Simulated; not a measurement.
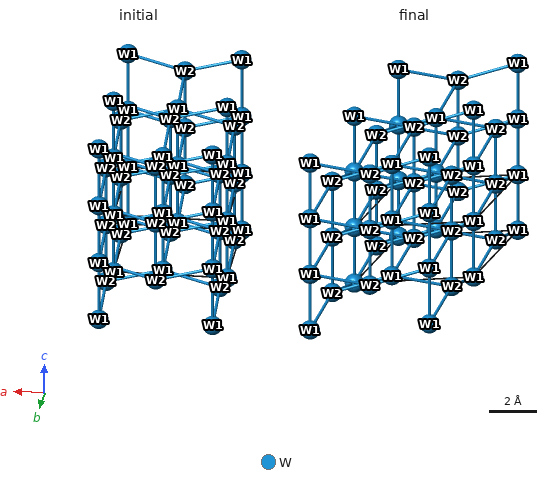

The structure of a crystal of W (a generated structure, set up in I4_1/amd) before (left) and after (right) a relaxation, at one scale.

The picture is a ball-and-stick view of the conventional cell (2 times the calculation's cell), repeated 1 × 2 × 3 with one cell outlined, seen from a free direction. Lengths and directions refer to the drawn axes.

Phase: beta-Sn type.

Method: DFT, LDA (PW92), plane waves (420 eV) with PAW, scalar-relativistic. Settings: plane-wave cutoff 420 eV; k-point mesh 13 × 13 × 9; occupations fermi dirac; smearing width 0.1 eV; no spin polarisation; cell and atoms relaxed; force threshold 0.01 eV/Å; at most 60 steps.

**Describe what moved and what it gained.**

After 13 accepted moves (15 points after the start) the energy has fallen by 849 meV per atom. The largest force component goes from 0.00013 to under 0.0001 eV/Å. Pressure: 1.43 GPa at the start and 0.00 GPa at the end. The SCF was repeated twice at an unchanged geometry on a basis and grid sized afresh for the cell, which shifted the energy by 19.6 meV per atom at most. No atom moves by more than 0.005 Å relative to the cell. The volume changes by −5.5 %, with a = b 4.958 → 5.197 Å (+4.8 %), c 2.707 → 2.649 Å (−2.1 %), γ 90.0° → 61.5°. Some distances before and after: W1–W1 3.758 → 2.969 Å, W1–W2 2.570 → 2.681 Å, W1–W2 (another image) 3.205 → 3.271 Å, W1–W1 (another image) 2.707 → 2.649 Å. Bond angles that change, for instance: W2–W1–W2 94.0° → 67.2°, W2–W1–W2 94.0° → 120.6°. The space group (tolerance 0.01 Å) goes from I4_1/amd (No. 141) to Fddd (No. 70). The program noted that a PAW file was made for another functional than the run's.

Time and hardware: the run behind this (2 atoms in its input) took 50 s of wall time on 2 threads (processor not recorded). The program was a development build.
